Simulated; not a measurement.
## Geometry relaxation, with input and output: AlGaN

The run: geometry relaxation of AlGaN (P-6m2, 3 atoms in the cell). Method and program: DFT PBE, scalar-relativistic, plane waves, PAW, no spin polarisation.

The structure was made by a generator, so it may or may not be a known phase. Figures and captions count atoms from 1; the log counts them from 0 in places.

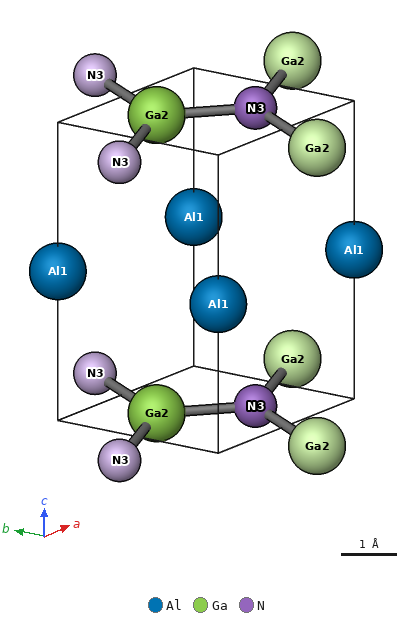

**Figure 1.** The input geometry (ball-and-stick view of the cell of the calculation, seen at an oblique angle; neighbours outside the cell are drawn fainter; atoms are numbered from 1 in the order of the input). An atom can appear more than once, as a periodic image.

The input
```yaml
crystal:
  lattice:
    - [3.1854624584, 0.0, 0.0]
    - [-1.5927312292, 2.7586914117, 0.0]
    - [0.0, 0.0, 6.3847856303]
  atoms:
    - { symbol: Al, position: [0.0, 0.0, 0.5] }
    - { symbol: Ga, position: [0.3333333333, 0.6666666667, 0.0] }
    - { symbol: "N", position: [0.6666666667, 0.3333333333, 0.0] }
basis:
  ecutwfc: 420
kpoints:
  mp_grid: { grid: [18, 18, 8] }
hamiltonian:
  xc: pbe
scf:
  occupations: { method: gaussian, width: 0.1 }
output:
  forces: true
  stress: true
  eigenvalues: true
  write_density: true
  write_potential: true
  elf: true
  volumetric_format: npy
relax:
  adjacent_minimum: "off"
  f_tol: 0.01
  max_steps: 80
  cell: { stress_tol: 0.05 }
```

Machine: 1 thread of Intel Xeon @ 2.50GHz (Skylake/Cascade Lake), 189 GiB of memory available, shared host.

Run as:
```bash
dft run input.yaml --threads 1 --pin off --max-ram 2560MiB --backend cpu --events-out ev --progress --plain --runs-dir out
```

Output
```
Engine: dft, x86_64-unknown-linux-gnu
Pseudopotentials: kind: paw
Pseudopotential: Al, paw, valence charge 3, recommended cutoff 420 eV (normal), Al.paw
Pseudopotential: Ga, paw, valence charge 13, recommended cutoff 420 eV (normal), Ga.paw
Pseudopotential: N, paw, valence charge 5, recommended cutoff 420 eV (normal), N.paw
Functional definition: PBE
  parameter kappa = 0.804
  parameter beta = 0.06672455060314922
  exchange = pbe_x(kappa = kappa, mu = beta*pi^2/3)
  correlation = pbe_c(beta = beta)
Crystal: 3 atoms, lattice volume = 56.108 Å³
Basis set: ecut = 420 eV, 1113 PW (Γ), exchange–correlation on 48×48×90 points (8 copies of the dense FFT grid, shifted against one another)
Bands: 15, of which v1, the nominal top of the filled ones, is band 11 counted from 1 (10 counted from 0)
Symmetry: 12 space group operations
Space group: P-6m2 (ITA 187), of the structure as read, at distance tolerance 3.8e-5 Å
k-points: 185 of 2592 (time reversal used)
Non-local potential: Al, projectors of the file, l = 0: 2, l = 1: 2, l = 2: 1
Non-local potential: Ga, projectors of the file, l = 0: 2, l = 1: 2, l = 2: 3, l = 3: 1
Non-local potential: N, projectors of the file, l = 0: 2, l = 1: 2, l = 2: 1
PAW form: soft (Blöchl's): semilocal exchange-correlation on the pseudo side does not see the compensation charge
PAW one-centre angular grid: Al, 110 points (default); XC on 64 Gauss nodes
PAW one-centre angular grid: Ga, 590 points (default); XC on 64 Gauss nodes
PAW one-centre angular grid: N, 110 points (default); XC on 64 Gauss nodes
Initial density: superposition of atomic densities (neutral atoms: chi_scale 0, normalization atom), corrected by the library's trained network
Initial wavefunctions: pseudopotential atomic-orbital guess
Functional: x = pbe(κ = 0.804, μ = 0.2195149727645171), c = pbe(β = 0.06672455060314922)
SCF iter   1: F=—  HF=-4703.656929 eV  |F-HF|=—  |Δ(HF+E_count)|=         —  Δρ=5.13e-3  dr2=2.13e-2  ethr=1.77e-3  ⟨swp⟩=5.3  Hψ=14896  notcnv=0
preconditioner: auto → Kerker (q_TF=auto, 2.316 Å⁻¹)  [metal: Δε(μ)=0.026 eV  Ē_g=14.056 eV  σ=0.100 eV  W_gap=0.15  n_scr=10 (ndim 8)  ℏωp=22.7 eV  f_vac=0.000  D(μ)=0.75/eV (n_scr^D=2)]
SCF iter   2: F=—  HF=-4703.654070 eV  |F-HF|=—  |Δ(HF+E_count)|=   2.86e-3  Δρ=1.93e-3  dr2=2.99e-3  ethr=1.01e-4  ⟨swp⟩=1.1  Hψ=4276  notcnv=0
SCF iter   3: F=—  HF=-4703.653907 eV  |F-HF|=—  |Δ(HF+E_count)|=   1.63e-4  Δρ=1.06e-3  dr2=1.34e-3  ethr=1.42e-5  ⟨swp⟩=1.0  Hψ=2718  notcnv=0
SCF iter   4: F=—  HF=-4703.653731 eV  |F-HF|=—  |Δ(HF+E_count)|=   1.76e-4  Δρ=3.77e-4  dr2=1.39e-4  ethr=6.36e-6  ⟨swp⟩=2.0  Hψ=4457  notcnv=0
SCF iter   5: F=—  HF=-4703.653685 eV  |F-HF|=—  |Δ(HF+E_count)|=   4.53e-5  Δρ=2.02e-4  dr2=4.16e-5  ethr=6.62e-7  ⟨swp⟩=2.1  Hψ=4181  notcnv=0
SCF iter   6: F=—  HF=-4703.653681 eV  |F-HF|=—  |Δ(HF+E_count)|=   4.16e-6  Δρ=5.28e-5  dr2=6.49e-6  ethr=1.98e-7  ⟨swp⟩=2.8  Hψ=4708  notcnv=0
SCF iter   7: F=—  HF=-4703.653680 eV  |F-HF|=—  |Δ(HF+E_count)|=   1.30e-6  Δρ=1.41e-5  dr2=4.71e-7  ethr=3.09e-8  ⟨swp⟩=2.2  Hψ=3338  notcnv=0
SCF iter   8: F=-4703.653680 eV  HF=-4703.653680 eV  |F-HF|=3.38e-9  |Δ(HF+E_count)|=   7.48e-8  Δρ=4.60e-6  dr2=1.80e-8  ethr=4.76e-10  ⟨swp⟩=9.7  Hψ=18282  notcnv=0
SCF 1 converged in 8 iterations: F = -4703.653680 eV  dr2 = 1.80e-8
  greatest PAW one-centre occupation: 0.995 electrons in one spin orbital (limit 2), on the Ga atom at site 1 (counted from 0), in its partial waves of l = 2
relax step   1: F+E_penalty+E_count = -4703.65367988 eV  Δ(F+E_penalty+E_count) = +0.000e0 eV  max|allowed force component| = 2.868e-16 eV/Å  Δτ_max = 0.0000 Å  P = -0.025 GPa  Ω = 56.108 Å³  (8 SCF iters, dr2 threshold 1.00e-7 eV, accepted)
Initial density: handed on by an earlier stage of this run
Initial wavefunctions: pseudopotential atomic-orbital guess (no wavefunctions were taken with the density)
iter 1 solved again at ethr=1.16e-7 eV; its pass at ethr=3.10e-3 eV (dr2=2.43e-5 eV) is discarded
SCF iter   1: F=—  HF=-4703.653677 eV  |F-HF|=—  |Δ(HF+E_count)|=         —  Δρ=4.81e-6  dr2=1.77e-8  ethr=1.16e-7  ⟨swp⟩=3.0  Hψ=21570  notcnv=0
preconditioner: auto → Kerker (q_TF=auto, 2.316 Å⁻¹)  [metal: Δε(μ)=0.001 eV  Ē_g=14.111 eV  σ=0.100 eV  W_gap=0.01  n_scr=10 (ndim 8)  ℏωp=22.7 eV  f_vac=0.000  D(μ)=0.76/eV (n_scr^D=2)]
SCF iter   2: F=—  HF=-4703.653680 eV  |F-HF|=—  |Δ(HF+E_count)|=   2.45e-6  Δρ=3.60e-6  dr2=1.05e-8  ethr=8.45e-11  ⟨swp⟩=2.0  Hψ=4743  notcnv=0
SCF iter   3: F=—  HF=-4703.653680 eV  |F-HF|=—  |Δ(HF+E_count)|=   3.34e-9  Δρ=1.93e-6  dr2=5.30e-9  ethr=5.02e-11  ⟨swp⟩=2.0  Hψ=4497  notcnv=0
SCF iter   4: F=—  HF=-4703.653680 eV  |F-HF|=—  |Δ(HF+E_count)|=   1.44e-9  Δρ=5.13e-7  dr2=6.66e-10  ethr=2.52e-11  ⟨swp⟩=2.6  Hψ=4276  notcnv=0
SCF iter   5: F=—  HF=-4703.653680 eV  |F-HF|=—  |Δ(HF+E_count)|=  9.46e-11  Δρ=4.09e-7  dr2=1.28e-10  ethr=3.17e-12  ⟨swp⟩=2.3  Hψ=4249  notcnv=0
SCF iter   6: F=—  HF=-4703.653680 eV  |F-HF|=—  |Δ(HF+E_count)|=  1.82e-11  Δρ=2.35e-7  dr2=5.80e-11  ethr=1.00e-12  ⟨swp⟩=3.0  Hψ=5025  notcnv=0
SCF iter   7: F=-4703.653680 eV  HF=-4703.653680 eV  |F-HF|=9.09e-13  |Δ(HF+E_count)|=  1.18e-11  Δρ=5.45e-8  dr2=2.65e-12  ethr=1.00e-12  ⟨swp⟩=5.1  Hψ=10929  notcnv=0
SCF 2 converged in 7 iterations: F = -4703.653680 eV  dr2 = 2.65e-12
relax step   2: F+E_penalty+E_count = -4703.65367989 eV  Δ(F+E_penalty+E_count) = -6.878e-9 eV  max|allowed force component| = 2.868e-16 eV/Å  Δτ_max = 0.0000 Å  P = -0.025 GPa  Ω = 56.108 Å³  stress off target by 3.78e-2 GPa  SCF on the basis re-selected at this cell (its energy is not comparable with the rows above)  (7 SCF iters)
```

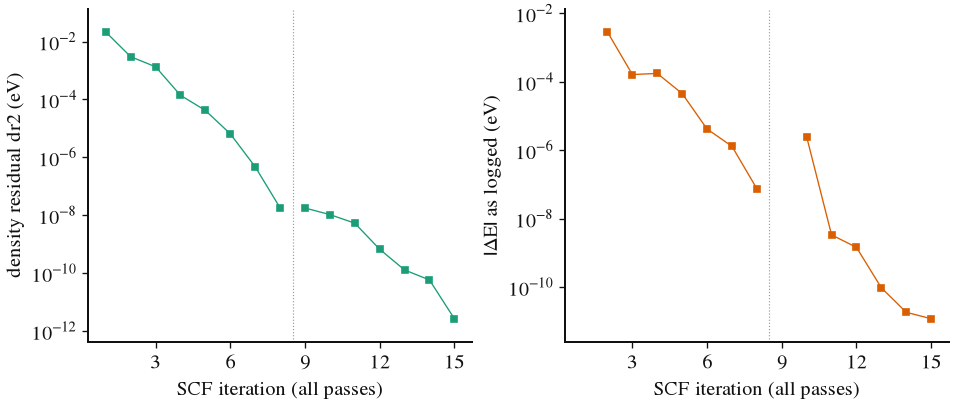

**Figure 2.** Convergence of the self-consistent field: density residual dr2 and size of the energy change against the SCF iteration. The dotted lines part the SCF passes of the relaxation: geometry steps, rejected trials and re-solves on a re-selected basis. The passes take 8 and 7 iterations.

```
basis re-selected at this cell: Δ(F+E_penalty+E_count) = -6.878e-9 eV, ΔP = -0.000 GPa vs the last step (what re-selecting the basis moved, of the pressure what is left beyond the Pulay correction that the steps carried, after the strain that the cell walked since its last selection, with what the two solves' SCF thresholds leave and, on support functions, any second-order correction that the steps lacked; it is no measure of the basis error at this ecutwfc). This SCF's stress stands 3.78e-2 GPa from its target on what of the cell is left free (relax.cell.stress_tol is 5.00e-2 GPa) and its largest allowed force component is 2.87e-16 eV/Å (relax.f_tol is 1.00e-2 eV/Å): within both
SCF converged after 7 iterations
Free energy (F): -4703.653680 eV
Harris-Foulkes:  -4703.653680 eV  (|F-HF|=9.09e-13)
Internal energy: -4703.649856 eV  (E = F + TS)
E sigma→0 (E₀):  -4703.651768 eV
Entropy (-TS):   -0.003823 eV (-1.274 meV/atom)
Fermi energy:    6.105520 eV
--- Per-component energies (eV) ---
  E_band       = -92.060548
  E_kinetic    = 263.224437
  E_local      = -3439.371165  (includes V_loc(G=0)·N_el)
  E_nonlocal   = 484.416387
  E_hartree    = 1597.961466
  E_xc         = -165.332739
  E_vxc        = -158.640208  (∫ρ·V_xc dr)
  E_paw        = -2585.532908  (= ΣΔE_a)
  E_vpaw       = -437.612970  (= ΣTr[D̂ρ^β])
  E_aug_tail   = -0.000047  (compensation charges beyond the density's cutoff)
  E_ewald      = -859.015287
  E_smearing   = -0.003823  (= −TS)
  E_closure    = 0.000000  (closes the sum)
  Σ components = -4703.653680   (vs F -4703.653680, Δ=0.00e0)
--- Forces (eV/Å), atoms counted from 1 ---
  atom   1  Al    -0.00000000    -0.00000000    -0.00000000
  atom   2  Ga     0.00000000    -0.00000000    -0.00000000
  atom   3  N      0.00000000     0.00000000     0.00000000
  max |Σ_I F_I| component: 8.33e-17 eV/Å
--- Stress (GPa, compression-positive) ---
       -0.037776      -0.000000       0.000000
       -0.000000      -0.037776       0.000000
        0.000000       0.000000       0.000920
  P = ⅓ Tr σ = -0.0249 GPa (-0.249 kbar)
--- Band table (eV; the first three rows and the last of 185) ---
  k-point 0: bands = ["-11.3124", "-9.2499", "-9.2499", "-8.9408", "-8.9408", "-8.3148", "-0.9643", "0.6536", "3.8043", "3.8043", "6.7321", "6.9692", "13.8965", "14.2199", "14.6378"]
  k-point 1: bands = ["-11.3122", "-9.2499", "-9.2499", "-8.9408", "-8.9408", "-8.3137", "-1.0811", "0.8712", "3.8045", "3.8045", "6.0608", "7.5847", "13.0392", "14.6745", "14.6745"]
  k-point 2: bands = ["-11.3116", "-9.2499", "-9.2499", "-8.9408", "-8.9408", "-8.3111", "-1.2970", "1.3742", "3.8050", "3.8050", "5.2692", "8.2214", "12.1970", "14.7801", "14.7801"]
  k-point 184: bands = ["-10.5342", "-9.1584", "-9.0556", "-8.9991", "-8.9223", "-6.7890", "-1.5453", "-0.3478", "3.6224", "4.6529", "5.0845", "6.1841", "9.3540", "10.3440", "10.5662"]
--- Relaxed structure (1 steps of the walk, 1 accepted, 1 SCFs on fresh bases) ---
  F+E_penalty+E_count = -4703.65367989 eV   max|allowed force component| = 2.868e-16 eV/Å   (the final SCF, on the basis selected at the relaxed cell)
  cell:  # Å, volume = 56.1076 Å³
    - [3.1854624583561035, 0.0, 0.0]
    - [-1.5927312291780518, 2.7586914117380155, 0.0]
    - [0.0, 0.0, 6.3847856303]
  atoms:
    - { symbol: Al, position: [0.0, 0.0, 0.5] }
    - { symbol: Ga, position: [0.3333333333333333, 0.6666666666666666, 0.0] }
    - { symbol: N, position: [0.6666666666666666, 0.3333333333333333, 0.0] }
```

Trajectory as extended XYZ (Å, eV, eV/Å), 2 frames, from step=1 to step=2
```
3
Lattice="3.1855 0.0000 0.0000 -1.5927 2.7587 0.0000 0.0000 0.0000 6.3848" Properties=species:S:1:pos:R:3:forces:R:3 step=1 energy=-4703.65368 pressure_GPa=-0.02
Al    0.0000    0.0000    3.1924    0.0000   0.0000   0.0000
Ga    0.0000    1.8391    0.0000    0.0000   0.0000   0.0000
N     1.5927    0.9196    0.0000    0.0000   0.0000   0.0000
3
Lattice="3.1855 0.0000 0.0000 -1.5927 2.7587 0.0000 0.0000 0.0000 6.3848" Properties=species:S:1:pos:R:3:forces:R:3 step=2 energy=-4703.65368 pressure_GPa=-0.02
Al    0.0000    0.0000    3.1924    0.0000   0.0000   0.0000
Ga    0.0000    1.8391    0.0000    0.0000   0.0000   0.0000
N     1.5927    0.9196    0.0000    0.0000   0.0000   0.0000
```

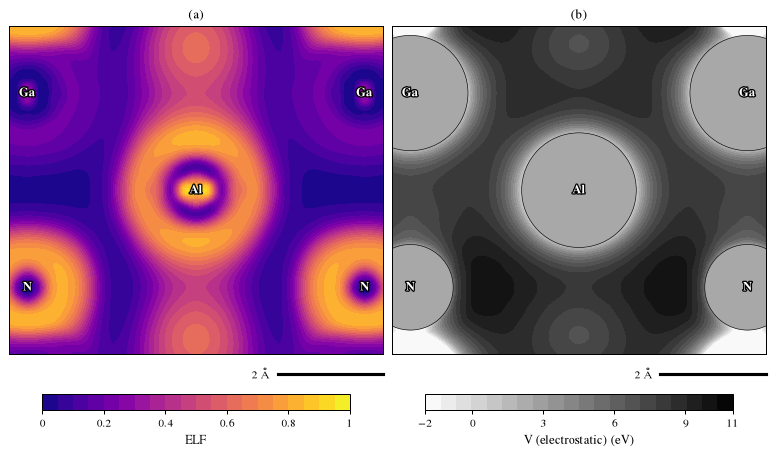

**Figure 3.** (a) electron localisation function; (b) electrostatic potential energy of an electron on the (110) plane of the conventional cell. Grey discs, where drawn, cover atomic cores. Outside the cores the potential energy rises away from the atoms and is highest about 1.4 Å from the nearest atoms; outside the discs it spans about 12 eV, and its zero is arbitrary. In a PAW calculation such maps are meaningful between the atoms, not at the nuclei.

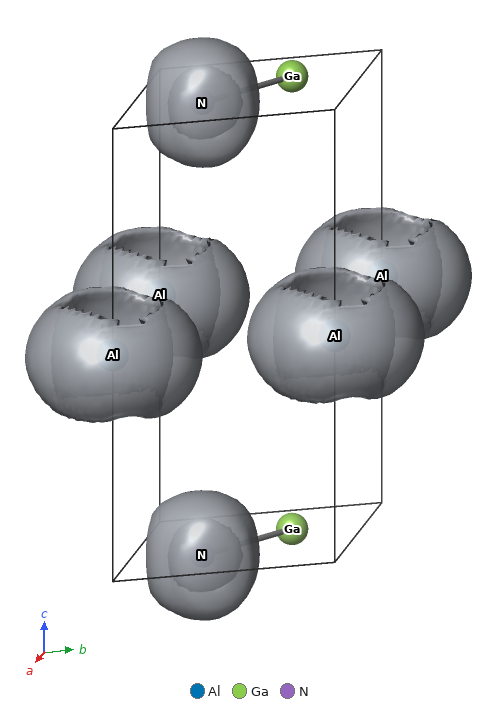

**Figure 4.** Isosurface of the ELF at 0.75 (grey), seen slightly off an axis. Only the valence region is drawn (cores and ρ < 0.01 e/Å³ removed). Sticks mark near contacts. The outline is the cell set on symmetry axes. Along the contacts the grid gives the following. Ga–N (1.84 Å): the ELF is about 0.50 at the midpoint.

Results in brief

| quantity | value |
| --- | --- |
| outcome | converged |
| space group (tolerance 0.01 Å) | P-6m2 (187) |
| electrons treated | 21 |
| free energy | −4703.6537 eV |
| Fermi energy | 6.106 eV |
| gap on the k-point mesh | none (metallic) |
| pressure | −0.02 GPa |
| final volume | 56.11 Å³ |
| largest force (length of the vector) at the end | under 0.001 eV/Å |
| final cell | a = 3.185 Å, b = 3.185 Å, c = 6.385 Å, α = 90.00°, β = 90.00°, γ = 120.00° |
| wall time | 63 s |
| peak memory | 0.51 GiB |

Notes

The cell holds an odd number of electrons but the run has no spin polarisation.
